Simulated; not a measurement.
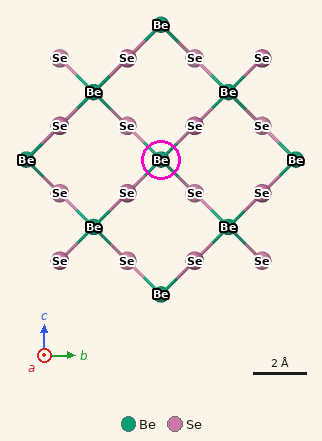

Perfect BeSe. Style: ball-and-stick. Shown: the atoms within 6.0 Å of one point, in a slice 4.2 Å thick across the line of sight, along the a axis.

These are results of an electronic-structure code, DFT, PBEsol, PAW, plane waves, not measurements. (plane-wave cutoff 420 eV; k-point mesh 1 × 1 × 1; mesh shifted by (0.25, 0.25, 0.25); no spin polarisation) Fermi-Dirac smearing of 0.01 eV. A uniform background neutralises the charged cell. The axes drawn are those of the host's conventional cell.

A beryllium atom is replaced by aluminium at the ringed place, in charge state +1. The supercell has 64 sites, and the atoms are relaxed at the host's cell.

How do the neighbours respond?

In the host the Be atom has 4 Se at 2.22 Å; the Al atom ends with 4 Se at 2.37 to 2.38 Å. Of the host's atoms, a selenium atom moves furthest from its site, by 0.17 Å.

The relaxed defect, seen from the same direction:

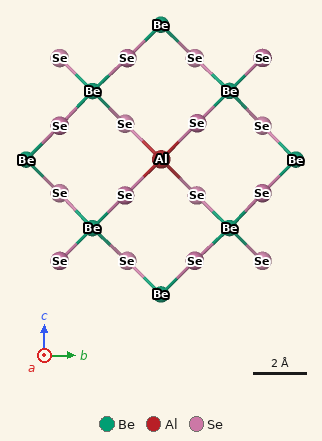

Limits of the set-up: the cell is charged, on a uniform background, and energies carry no finite-size correction.

Time and hardware: a run of the PBEsol relaxation behind this (64 atoms in its input) needed 3.2 s on one NVIDIA GB200 GPU, with 8 threads of Arm Neoverse V2. The machine was shared, and the program was a development build.
